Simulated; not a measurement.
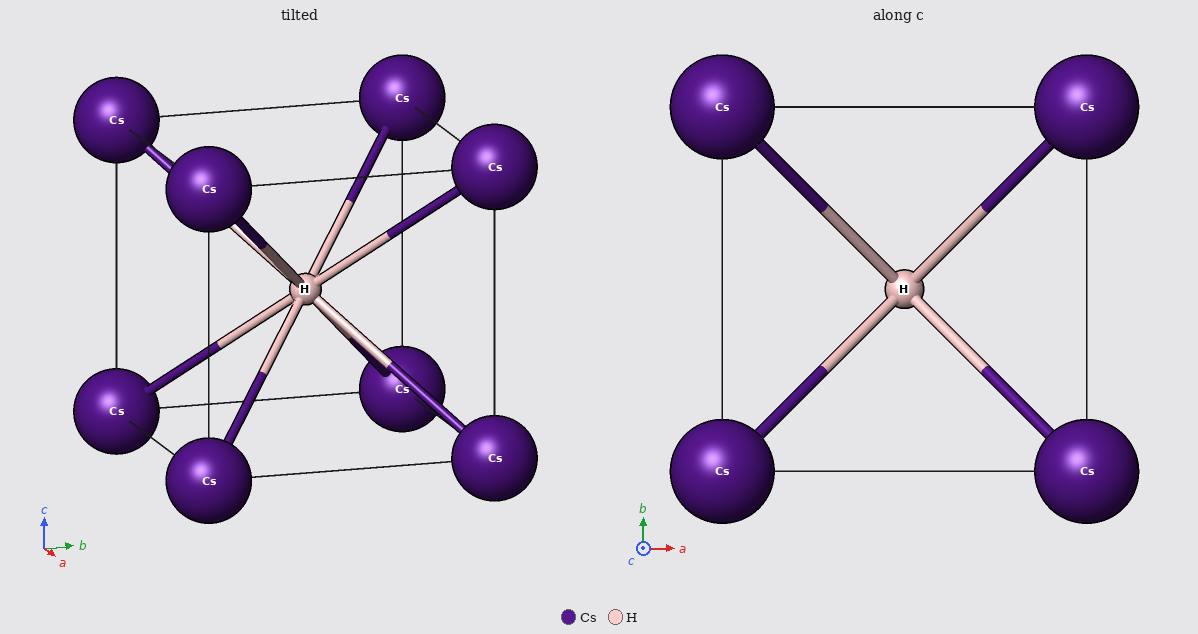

An orthographic ball-and-stick view of the structure, slightly off an axis and along the c axis. The lines enclose the conventional unit cell; boundary atoms appear with their images.

CsH, caesium chloride (CsCl, B2) type, space group Pm-3m (No. 221), a = 3.813 Å, b = 3.813 Å, c = 3.813 Å, α = 90.00°, β = 90.00°, γ = 90.00°. Provenance: a structure type filled with these elements by a generator (whether the compound takes this form wasn't checked). Earlier steps of the study may have refined or changed the cell and positions. It went into a calculation with the program.

This one geometry was computed with an electronic-structure code (DFT, plane waves, PAW) at six levels of theory: PBE with spin-orbit coupling, PBE, r2SCAN, LDA, dielectric-dependent PBE0 (fraction 1/eps_inf of PBE) and HSE06. It was relaxed beforehand with r2SCAN.

Which level gives the highest pressure at this volume, and what does that say about its equilibrium volume?

Answer. Highest: PBE with spin-orbit coupling (0.4 GPa), PBE (0.4 GPa), r2SCAN (0.0 GPa), dielectric-dependent PBE0 (fraction 1/eps_inf of PBE) (0.1 GPa) and HSE06 (0.2 GPa), which points to the largest equilibrium volume. Lowest, with the smallest volume: LDA (-1.9 GPa). Levels within 0.5 GPa of each other can't be told apart.

How does the band gap change with the level of theory?

Answer. LDA: a gap of 2.31 eV, indirect; PBE: a gap of 2.68 eV, indirect; PBE with spin-orbit coupling: a gap of 2.69 eV, indirect; r2SCAN: a gap of 3.18 eV, direct; HSE06: a gap of 3.62 eV, indirect; dielectric-dependent PBE0 (fraction 1/eps_inf of PBE): a gap of 4.48 eV, indirect.

Collect the results in a table.

Answer.
| level | cutoff (eV) | k-mesh of the run's cell | gap (eV) | pressure (GPa) |
| --- | --- | --- | --- | --- |
| PBE with spin-orbit coupling | 420 | 6×6×6 | 2.69 | 0.4 |
| PBE | 420 | 6×6×6 | 2.68 | 0.4 |
| r2SCAN | 500 | 6×6×6 | 3.18 | 0.0 |
| LDA | 420 | 6×6×6 | 2.31 | -1.9 |
| dielectric-dependent PBE0 (fraction 1/eps_inf of PBE) | 420 | 4×4×4 | 4.48 | 0.1 |
| HSE06 | 420 | 4×4×4 | 3.62 | 0.2 |

Gaps are taken on the k-mesh, the band path or extra points of each run.

Cost: 6 timed runs behind this (inputs of 2 atoms) took 1.8 to 57 s of wall time each (median 5.8 s), on 2 threads of Intel Xeon at 2.5 GHz (Skylake/Cascade Lake). Among them: LDA single point, 1.8 s; PBE band structure, 3.2 s; r2SCAN single point, 4.9 s; HSE06 single point, 56 s. Launch command: `dft run input.yaml --threads 2 --pin off --max-ram 2211MiB --backend cpu --events-out ev --progress --plain --runs-dir out`. The times give a sense of scale, and aren't a controlled comparison. The hosts were shared, and the program was a development build.
